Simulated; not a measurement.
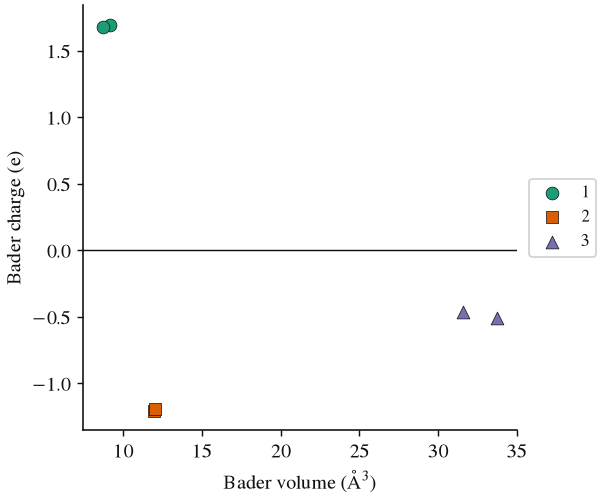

Bader charges of the atoms (positive: electrons lost), against the volumes of their basins.

The material is CrBrO, space group P1 (No. 1), 6 atoms in the cell, a distorted cell.

Computed with an electronic-structure code: DFT with PBE, PAW plane waves, Ueff = 4.15 eV on Cr d, spin-polarised, 5×6×2 k mesh, Fermi-Dirac smearing of 0.1 eV.

Which number is which element?

1 is Cr; 2 is O; 3 is Br. The Bader charges are Cr +1.69 e, Br −0.49 e and O −1.20 e.

This magnetic state lies 3 meV an atom above the lowest one found. The atoms aren't at rest in this cell (largest force 2.8 eV/Å), so the relaxed material can differ. The cell is at 7 GPa in this functional.

The run behind this (6 atoms in its input) took 90 s (wall time) on one thread (processor not recorded). The program was a development build.
